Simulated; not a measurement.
**Geometry relaxation, with input and output: GaAs**

GaAs (Pm-3m, 2 atoms in the cell), computed with DFT, PBE, all-electron LAPW, scalar-relativistic, no spin polarisation.

It belongs to a series of runs on one base structure; here: CsCl relaxed under pressure, LAPW. Figures and captions count atoms from 1; the log counts them from 0 in places.

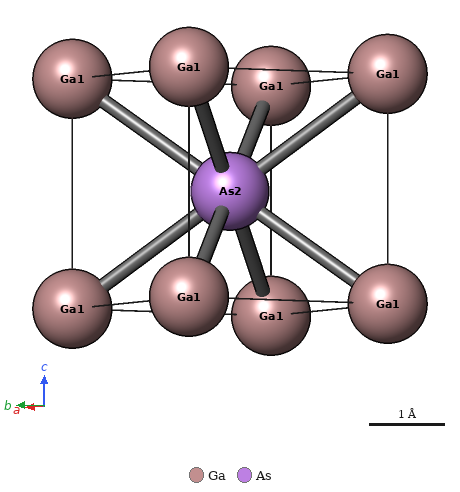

The input geometry (ball-and-stick view of the cell of the calculation, seen at an oblique angle; atoms are numbered from 1 in the order of the input). Near neighbours in the crystal (not all of them lie inside the picture): Ga has 8 As at 2.67 Å; As has 8 Ga at 2.67 Å.

**Key numbers**

| quantity | value |
| --- | --- |
| outcome | converged |
| space group (tolerance 0.01 Å) | Pm-3m (221) |
| electrons in bands | 44 |
| free energy | −114422.7118 eV |
| Fermi energy | 17.337 eV |
| pressure | 30.97 GPa |
| final volume | 29.24 Å³ |
| largest force (length of the vector) at the end | under 0.001 eV/Å |
| final cell | a = 3.081 Å, b = 3.081 Å, c = 3.081 Å, α = 90.00°, β = 90.00°, γ = 90.00° |
| hardware | 1 thread of Arm Neoverse V2, 24 GiB of memory available, shared host |
| wall time | 46 s |
| peak memory | 0.55 GiB |

The cell was relaxed to the target pressure of the input; what is minimised is then the enthalpy E + pV.

**Input**
```yaml
crystal:
  lattice:
    - [3.0804395933, 0.0, 0.0]
    - [0.0, 3.0804395933, 0.0]
    - [0.0, 0.0, 3.0804395933]
  atoms:
    - { symbol: Ga, position: [0.0, 0.0, 0.0] }
    - { symbol: As, position: [0.5, 0.5, 0.5] }
kpoints:
  mp_grid: { grid: [14, 14, 14] }
scf:
  occupations: { method: fermi_dirac, width: 0.05 }
hamiltonian:
  xc: pbe
  pseudopotentials: { kind: all_electron, lapw: { basis_error: 0.0005 } }
output:
  forces: true
  stress: true
  eigenvalues: true
relax:
  f_tol: 0.005
  max_steps: 12
  cell: { p_target: 31.0, stress_tol: 0.03 }
```

Command:
```bash
dft run input.yaml --threads 1 --pin off --max-ram 3584MiB --backend cpu --events-out ev --progress --plain --runs-dir out
```

**The program's output**
```
The last accepted step is kept in [file] (removed where the run ends without a failure and the disk answers)
LAPW: plane waves up to 8.828 Å⁻¹, error target 5.0e-4 eV per atom; small_component_spin mean_spin; Ga in spheres of 1.306 Å, 21 of its electrons in bands, Dirac shells []; As in spheres of 1.282 Å, 23 of its electrons in bands, Dirac shells [] (how accurate: hamiltonian.pseudopotentials.lapw.basis_error, Limitations)
Engine: dft, aarch64-unknown-linux-gnu
Pseudopotentials: kind: all_electron
Pseudopotential: Ga, LAPW, valence charge 21, lapw/all_electron/scalar/gaussian/Ga, Koelling and Harmon's equation, gaussian nucleus
Pseudopotential: As, LAPW, valence charge 23, lapw/all_electron/scalar/gaussian/As, Koelling and Harmon's equation, gaussian nucleus
Functional definition: PBE
  parameter kappa = 0.804
  parameter beta = 0.06672455060314922
  exchange = pbe_x(kappa = kappa, mu = beta*pi^2/3)
  correlation = pbe_c(beta = beta)
Crystal: 2 atoms, lattice volume = 29.231 Å³
Basis set: ecut = 296.957428873953 eV, 341 PW (Γ), exchange–correlation at level 2
Bands: 27, of which v1, the nominal top of the filled ones, is band 22 counted from 1 (21 counted from 0)
Symmetry: 48 space group operations
Space group: Pm-3m (ITA 221), of the structure as read, at distance tolerance 3.1e-5 Å
k-points: 120 of 2744
Non-local potential: Ga, projectors of the file, none
Non-local potential: As, projectors of the file, none
Initial density: superposition of atomic densities (chi_scale 0.1, normalization cell, long waves kept (reshape's long-wave potential 0.00 eV rms))
Initial wavefunctions: plane waves of lowest kinetic energy (no species holds an atomic orbital)
Functional: x = pbe(κ = 0.804, μ = 0.2195149727645171), c = pbe(β = 0.06672455060314922)
iter 1 solved again at ethr=1.48e-4 eV; its pass at ethr=1.00e-1 eV (dr2=6.52e-2 eV) is discarded
SCF iter   1: F=—  HF=-114422.781900 eV  |F-HF|=—  |Δ(HF+E_count)|=         —  Δρ=1.39e-2  dr2=6.53e-2  ethr=1.48e-4  ⟨swp⟩=3.0  Hψ=21479  notcnv=0
preconditioner: auto → Kerker (q_TF=auto, 2.921 Å⁻¹)  [metal: Δε(μ)=0.035 eV  Ē_g=26.022 eV  σ=0.050 eV  W_gap=0.17  n_scr=18 (ndim 8)  ℏωp=36.3 eV  f_vac=0.000  D(μ)=0.89/eV (n_scr^D=6)]
SCF iter   2: F=—  HF=-114422.722211 eV  |F-HF|=—  |Δ(HF+E_count)|=   5.97e-2  Δρ=7.31e-3  dr2=1.72e-2  ethr=1.48e-4  ⟨swp⟩=2.0  Hψ=9964  notcnv=0
SCF iter   3: F=—  HF=-114422.713508 eV  |F-HF|=—  |Δ(HF+E_count)|=   8.70e-3  Δρ=5.38e-3  dr2=1.09e-2  ethr=3.90e-5  ⟨swp⟩=2.0  Hψ=9426  notcnv=0
SCF iter   4: F=—  HF=-114422.709708 eV  |F-HF|=—  |Δ(HF+E_count)|=   3.80e-3  Δρ=2.20e-3  dr2=1.95e-3  ethr=2.47e-5  ⟨swp⟩=2.0  Hψ=9452  notcnv=0
SCF iter   5: F=—  HF=-114422.710205 eV  |F-HF|=—  |Δ(HF+E_count)|=   4.96e-4  Δρ=7.77e-4  dr2=3.54e-4  ethr=4.42e-6  ⟨swp⟩=2.0  Hψ=9430  notcnv=0
iter 6 solved again at ethr=7.38e-8 eV; its pass at ethr=8.04e-7 eV (dr2=3.25e-5 eV) is discarded
SCF iter   6: F=—  HF=-114422.709852 eV  |F-HF|=—  |Δ(HF+E_count)|=   3.52e-4  Δρ=3.24e-4  dr2=3.24e-5  ethr=7.38e-8  ⟨swp⟩=2.0  Hψ=16062  notcnv=0
SCF iter   7: F=—  HF=-114422.709853 eV  |F-HF|=—  |Δ(HF+E_count)|=   4.65e-7  Δρ=9.86e-5  dr2=2.04e-6  ethr=7.37e-8  ⟨swp⟩=2.0  Hψ=9429  notcnv=0
SCF iter   8: F=-114422.709853 eV  HF=-114422.709853 eV  |F-HF|=1.05e-8  |Δ(HF+E_count)|=   5.30e-7  Δρ=1.98e-5  dr2=6.09e-8  ethr=4.63e-9  ⟨swp⟩=2.0  Hψ=9430  notcnv=0
SCF 1 converged in 8 iterations: F = -114422.709853 eV  dr2 = 6.09e-8
relax step   1: F+E_penalty+E_count = -114422.70985335 eV  Δ(F+E_penalty+E_count) = +0.000e0 eV  max|allowed force component| = 2.712e-31 eV/Å  Δτ_max = 0.0000 Å  P = +31.039 GPa  Ω = 29.231 Å³  (8 SCF iters, accepted)
Crystal: 2 atoms, lattice volume = 29.241 Å³
Basis set: ecut = 296.8897301475228 eV, 341 PW (Γ), exchange–correlation at level 2
Initial density: handed on by an earlier stage of this run
Initial wavefunctions: those handed on with the density
iter 1 solved again at ethr=1.45e-10 eV; its pass at ethr=1.00e-1 eV (dr2=6.37e-8 eV) is discarded
SCF iter   1: F=—  HF=-114422.711788 eV  |F-HF|=—  |Δ(HF+E_count)|=         —  Δρ=2.01e-5  dr2=7.00e-8  ethr=1.45e-10  ⟨swp⟩=5.1  Hψ=17411  notcnv=0
preconditioner: auto → Kerker (q_TF=auto, 2.921 Å⁻¹)  [metal: Δε(μ)=0.004 eV  Ē_g=26.387 eV  σ=0.050 eV  W_gap=0.02  n_scr=18 (ndim 8)  ℏωp=36.3 eV  f_vac=0.000  D(μ)=1.05/eV (n_scr^D=6)]
SCF iter   2: F=-114422.711788 eV  HF=-114422.711788 eV  |F-HF|=2.33e-10  |Δ(HF+E_count)|=   1.11e-8  Δρ=1.38e-5  dr2=3.31e-8  ethr=1.45e-10  ⟨swp⟩=2.0  Hψ=9429  notcnv=0
SCF 2 converged in 2 iterations: F = -114422.711788 eV  dr2 = 3.31e-8
relax step   2: F+E_penalty+E_count = -114422.71178837 eV  Δ(F+E_penalty+E_count) = -1.935e-3 eV  max|allowed force component| = 6.368e-31 eV/Å  Δτ_max = 0.0000 Å  P = +30.974 GPa  Ω = 29.241 Å³  (2 SCF iters, accepted)
iter 1 solved again at ethr=7.49e-11 eV; its pass at ethr=1.00e-1 eV (dr2=3.30e-8 eV) is discarded
SCF iter   1: F=—  HF=-114422.711788 eV  |F-HF|=—  |Δ(HF+E_count)|=         —  Δρ=1.38e-5  dr2=3.28e-8  ethr=7.49e-11  ⟨swp⟩=2.3  Hψ=15318  notcnv=0
SCF iter   2: F=-114422.711788 eV  HF=-114422.711788 eV  |F-HF|=5.49e-9  |Δ(HF+E_count)|=   6.90e-9  Δρ=9.45e-6  dr2=1.58e-8  ethr=7.45e-11  ⟨swp⟩=2.0  Hψ=9429  notcnv=0
SCF 3 converged in 2 iterations: F = -114422.711788 eV  dr2 = 1.58e-8
relax step   3: F+E_penalty+E_count = -114422.71178839 eV  Δ(F+E_penalty+E_count) = -2.063e-8 eV  max|allowed force component| = 3.862e-31 eV/Å  Δτ_max = 0.0000 Å  P = +30.974 GPa  Ω = 29.241 Å³  stress off target by 2.62e-2 GPa  SCF on the basis re-selected at this cell (its energy is not comparable with the rows above)  (2 SCF iters)
```

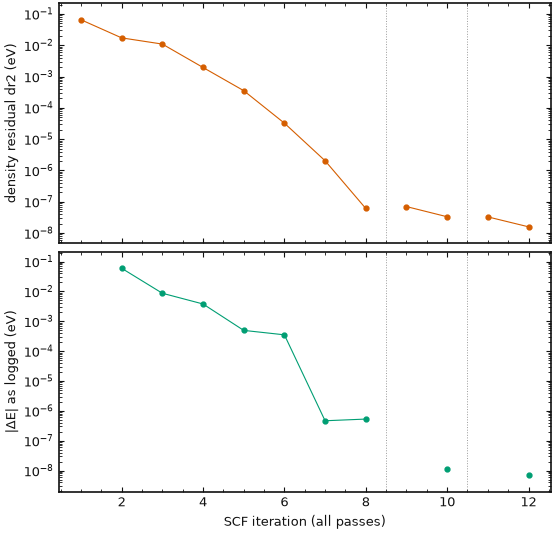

Convergence of the self-consistent field: density residual dr2 and size of the energy change against the SCF iteration. The dotted lines part the SCF passes of the relaxation: geometry steps, rejected trials and re-solves on a re-selected basis. The passes take 8, 2 and 2 iterations.

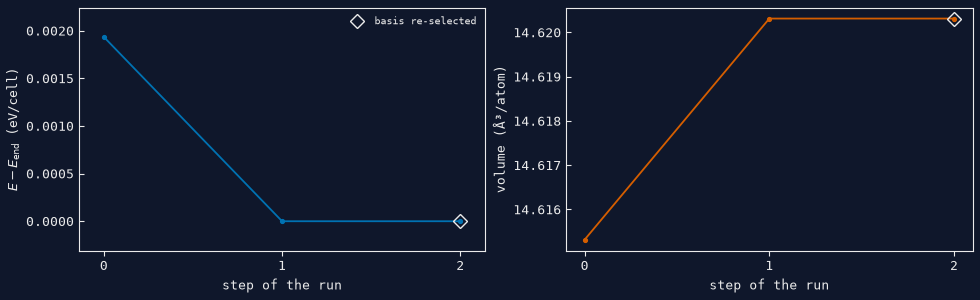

Progress of the relaxation, step by step (the first geometry is step 0 here and step 1 in the log). Over 1 geometry step the energy falls by 1.9 meV per cell of the calculation. All forces vanish by symmetry, so only the cell relaxes. Pressure: 31.04 GPa at the start and 30.97 GPa at the end. No atom moves by more than 0.005 Å. The cell doesn't change. The space group stays Pm-3m (No. 221). A last SCF at the same geometry on a re-selected plane-wave basis shifts the energy by next to nothing (0.0 meV per cell of the calculation).

```
basis re-selected at this cell: Δ(F+E_penalty+E_count) = -2.063e-8 eV, ΔP = +0.000 GPa vs the last step (what re-selecting the basis moved, after the strain that the cell walked since its last selection, with what the two solves' SCF thresholds leave and, on support functions, any second-order correction that the steps lacked; it is no measure of the basis error at this ecutwfc). This SCF's stress stands 2.62e-2 GPa from its target on what of the cell is left free (relax.cell.stress_tol is 3.00e-2 GPa) and its largest allowed force component is 3.86e-31 eV/Å (relax.f_tol is 5.00e-3 eV/Å): within both
SCF converged after 2 iterations
Free energy (F): -114422.711788 eV
Harris-Foulkes:  -114422.711788 eV  (|F-HF|=5.49e-9)
Internal energy: -114422.703537 eV  (E = F + TS)
E sigma→0 (E₀):  -114422.707663 eV
Entropy (-TS):   -0.008251 eV (-4.126 meV/atom)
Fermi energy:    17.336763 eV
--- Per-component energies (eV) ---
  E_band       = -1801.685126
  E_kinetic    = 116851.960842
  E_xc         = -4345.539946
  E_electrostatic = -226929.124433  (all electrons and nuclei)
  E_smearing   = -0.008251  (= −TS)
  E_closure    = 0.000000  (closes the sum)
  E_atoms      = -114416.203472  (free atoms, spherical and without spin; not in F)
  Σ components = -114422.711788   (vs F -114422.711788, Δ=0.00e0)
  Basis errors (estimates in eV, not in F): energy 1.3e-4 per atom: plane waves 1.3e-4 (6.9e-5 summed), levels above the bands 2.8e-81, relativity 1.5e-8, radial functions 3.4e-6, core shells 1.6e-13; eigenvalues (radial functions only) 8.7e-6; not estimated: angular momenta, meshes, grids; target (lapw.basis_error) 5.0e-4; muffin-tin radii Ga 1.306 Å, As 1.282 Å
--- Forces (eV/Å), atoms counted from 1 ---
  atom   1  Ga    -0.00000000    -0.00000000     0.00000000
  atom   2  As    -0.00000000    -0.00000000     0.00000000
  max |Σ_I F_I| component: 8.05e-31 eV/Å
--- Stress (GPa, compression-positive) ---
       30.973842      -0.000000       0.000000
       -0.000000      30.973842       0.000000
        0.000000       0.000000      30.973842
  P = ⅓ Tr σ = 30.9738 GPa (309.738 kbar)
--- Band table (eV; the first three rows and the last of 120) ---
  k-point 0: bands = ["-168.3414", "-126.6426", "-111.7167", "-111.7167", "-111.7167", "-77.3780", "-77.3780", "-77.3780", "-18.7841", "-18.7841", "-18.7608", "-18.7608", "-18.7608", "1.4732", "2.0622", "2.0622", "2.2717", "2.2717", "2.2717", "16.3279", "16.3279", "16.3279", "16.9084", "21.7784", "21.7784", "29.9067", "29.9067"]
  k-point 1: bands = ["-168.3414", "-126.6426", "-111.7167", "-111.7167", "-111.7167", "-77.3781", "-77.3780", "-77.3780", "-18.7841", "-18.7828", "-18.7611", "-18.7611", "-18.7607", "1.5499", "2.0633", "2.0701", "2.2669", "2.2669", "2.2720", "15.0518", "16.4123", "16.4123", "17.7322", "21.8456", "22.4352", "29.3993", "29.3993"]
  k-point 2: bands = ["-168.3414", "-126.6426", "-111.7167", "-111.7167", "-111.7167", "-77.3782", "-77.3780", "-77.3780", "-18.7839", "-18.7790", "-18.7622", "-18.7622", "-18.7606", "1.7759", "2.0664", "2.0954", "2.2535", "2.2535", "2.2729", "13.3621", "16.6625", "16.6625", "18.3695", "22.0470", "24.0761", "28.1864", "28.1864"]
  k-point 119: bands = ["-168.3413", "-126.6425", "-111.7169", "-111.7169", "-111.7169", "-77.3790", "-77.3790", "-77.3790", "-18.7773", "-18.7773", "-18.7773", "-18.7417", "-18.7417", "2.0293", "2.0293", "2.0293", "2.3745", "2.3745", "8.7387", "13.8499", "13.8499", "13.8499", "15.7312", "15.9169", "15.9169", "15.9169", "41.6090"]
--- Relaxed structure (2 steps of the walk, 2 accepted, 1 SCFs on fresh bases) ---
  F+E_penalty+E_count = -114422.71178839 eV   max|allowed force component| = 3.862e-31 eV/Å   (the final SCF, on the basis selected at the relaxed cell)
  cell:  # Å, volume = 29.2406 Å³
    - [3.080790784212358, -3.209883240645393e-35, 0.0]
    - [-3.209883240645393e-35, 3.080790784212358, 0.0]
    - [0.0, 0.0, 3.080790784212358]
  atoms:
    - { symbol: Ga, position: [-1.933437700619187e-37, 3.052796369398717e-38, -4.0703951591982895e-38] }
    - { symbol: As, position: [0.5, 0.5, 0.5] }
```

**Trajectory as extended XYZ (Å, eV, eV/Å), 3 frames, from step=1 to step=3**
```
2
Lattice="3.0804 0.0000 0.0000 0.0000 3.0804 0.0000 0.0000 0.0000 3.0804" Properties=species:S:1:pos:R:3:forces:R:3 step=1 energy=-114422.70985 pressure_GPa=31.04
Ga    0.0000    0.0000    0.0000    0.0000   0.0000   0.0000
As    1.5402    1.5402    1.5402    0.0000   0.0000   0.0000
2
Lattice="3.0808 0.0000 0.0000 0.0000 3.0808 0.0000 0.0000 0.0000 3.0808" Properties=species:S:1:pos:R:3:forces:R:3 step=2 energy=-114422.71179 pressure_GPa=30.97
Ga    0.0000    0.0000    0.0000    0.0000   0.0000   0.0000
As    1.5404    1.5404    1.5404    0.0000   0.0000   0.0000
2
Lattice="3.0808 0.0000 0.0000 0.0000 3.0808 0.0000 0.0000 0.0000 3.0808" Properties=species:S:1:pos:R:3:forces:R:3 step=3 energy=-114422.71179 pressure_GPa=30.97
Ga    0.0000    0.0000    0.0000    0.0000   0.0000   0.0000
As    1.5404    1.5404    1.5404    0.0000   0.0000   0.0000
```
